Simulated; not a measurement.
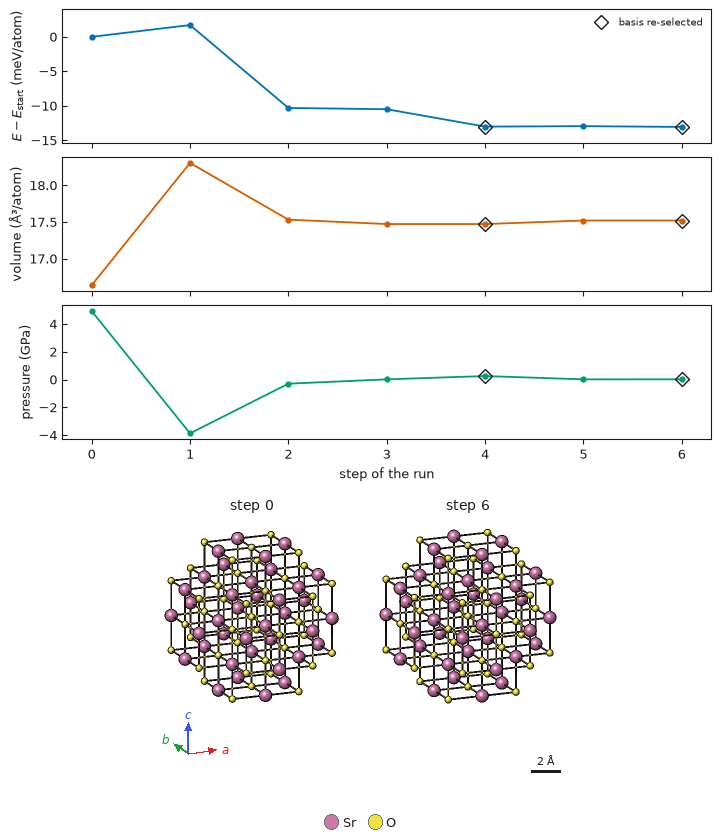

First and last geometry of a relaxation of crystalline SrO (built on the rocksalt type), with the history of the run. A ball-and-stick model of the conventional cell (4 times the calculation's cell), seen slightly off an axis. Lengths and directions refer to the drawn axes.

Theory: DFT, PBE, plane waves, PAW. Set-up: plane-wave cutoff 420 eV; k-point mesh 8 × 8 × 8; occupations fermi dirac; smearing width 0.02 eV; no spin polarisation; cell and atoms relaxed; force threshold 0.005 eV/Å.

Question: What do the curves and the structures tell?

Answer: It converged. The energy falls by 13.1 meV per atom in 4 accepted moves (6 points after the start). All forces vanish by symmetry, so only the cell relaxes. The pressure goes from 4.93 to 0.02 GPa. The SCF was repeated twice at an unchanged geometry on a basis and grid sized afresh for the cell, which shifted the energy by 2.5 meV per atom at most. No atom moves by more than 0.005 Å relative to the cell. Cell: a = b = c 5.106 → 5.195 Å (+1.7 %). Volume +5.3 %. Some distances before and after: O–Sr 2.553 → 2.597 Å. The space group stays Fm-3m (No. 225). The run took 1.8 s on 4 threads of AMD EPYC 9R45 96-Core Processor (Zen 5), on a shared host, peak memory 0.36 GiB.
